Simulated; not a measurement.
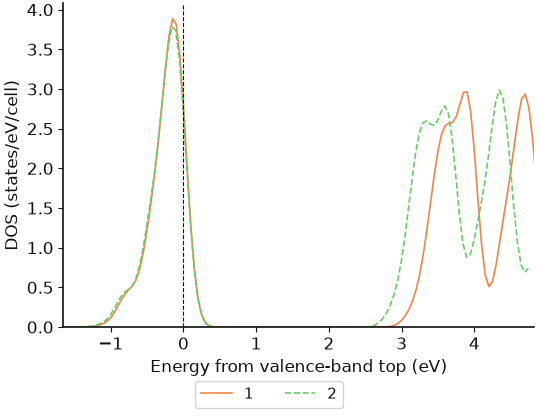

Total densities of states of CsH, space group I-4m2 (No. 119), 2 atoms in the cell, zincblende type, biaxial (xy) strain −1.3%, by two methods on the same cell. The curves are built from the levels of the k mesh with Gaussians 0.3 eV wide, which also blur the band edges. Each is counted from its own valence-band top.

Q: Which curve is which? The methods: PBE, r2SCAN.

A: 1 is r2SCAN; 2 is PBE. r2SCAN gives a gap of 3.12 eV and PBE gives a gap of 2.85 eV.

Settings. r2SCAN: DFT, r2SCAN, plane waves, PAW, no spin polarisation, 6×6×6 k mesh, 500 eV cutoff. PBE: DFT, PBE, plane waves, PAW, no spin polarisation, 6×6×6 k mesh, 420 eV cutoff, Fermi-Dirac smearing of 0.02 eV.

Wall times with 2 atoms in the input: PBE single point, 2.3 s; r2SCAN single point, 4.9 s. They ran on 4 threads (processor not recorded). The times give a sense of scale, and aren't a controlled comparison. The program was a development build.
